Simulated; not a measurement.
Cell and atoms:

```
Zn S O
1.0
     7.36492    0.00000    0.00000
     0.00000    6.69000    0.00000
    -3.59028    0.00000    6.98198
Zn S O
6 4 18
Direct
  0.00000 0.50000 0.00000
  0.00000 0.00000 0.00000
  0.12354 0.75000 0.74358
  0.87646 0.25000 0.25642
  0.38707 0.75000 0.23302
  0.61293 0.25000 0.76698
  0.54464 0.75000 0.70477
  0.45536 0.25000 0.29523
  0.83960 0.75000 0.29195
  0.16040 0.25000 0.70805
  0.11941 0.25000 0.50432
  0.88059 0.75000 0.49568
  0.12368 0.75000 0.99586
  0.87632 0.25000 0.00414
  0.59641 0.25000 0.20849
  0.40359 0.75000 0.79151
  0.57964 0.25000 0.50533
  0.42036 0.75000 0.49467
  0.32019 0.06988 0.22774
  0.67981 0.56988 0.77226
  0.67981 0.93012 0.77226
  0.32019 0.43012 0.22774
  0.06953 0.07033 0.75306
  0.93047 0.57033 0.24694
  0.93047 0.92967 0.24694
  0.06953 0.42967 0.75306
  0.61495 0.75000 0.17257
  0.38505 0.25000 0.82743
```

Q: Interpret the file: composition, symmetry and coordination.

A: It has the composition Zn$_{3}$S$_{2}$O$_{9}$. Its lattice is primitive monoclinic, its space group P2_1/m (No. 11). Cell content 6 Zn, 4 S, 18 O; Z = 2. S is coordinated by four O in a tetrahedral arrangement at 1.48 to 1.50 Å. Zn takes three kinds of site: 2a with six O in a distorted octahedral arrangement at 1.91 to 2.27 Å; 2e with five O in a distorted trigonal bipyramidal arrangement at 1.92 to 2.19 Å; 2e with five O at 1.94 to 2.19 Å. The coordination, counted out to bonding distance, is O 2 to 4 (mean 2.7). The bonds build a three-dimensional framework.

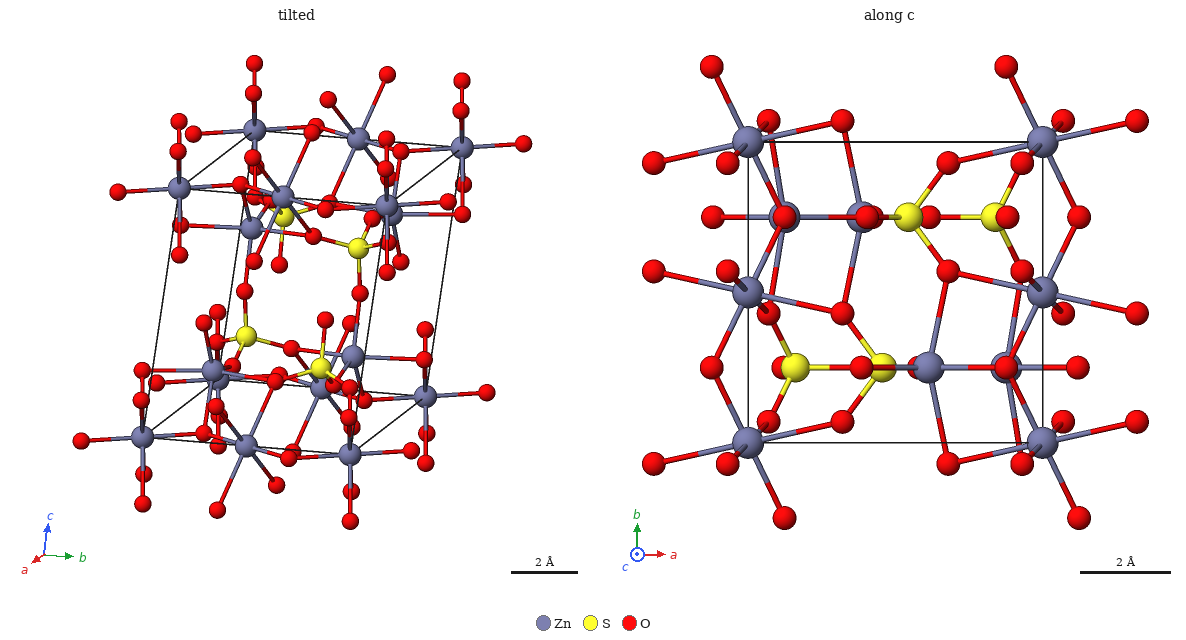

Shown here is a ball-and-stick view of the crystal, taken slightly off an axis and along the c axis. Thin lines show the conventional unit cell, with boundary atoms drawn in all their periodic places. Some neighbours outside the box are added. Colours: zinc blue, sulfur yellow, oxygen red.

The initial geometry was a structure as deposited in the Crystallography Open Database. Earlier steps of the study may have refined or changed the cell and positions. A calculation with the program used it as input.

Time and hardware: the run behind this (28 atoms in its input) took 2.2 min on one thread of Intel Xeon Platinum 8488C (Sapphire Rapids). Command: `dft run input.yaml --threads 1 --pin off --max-ram 3072MiB --backend cpu --events-out ev --progress --plain --runs-dir out`. The host was shared with other jobs. The program was a development build.
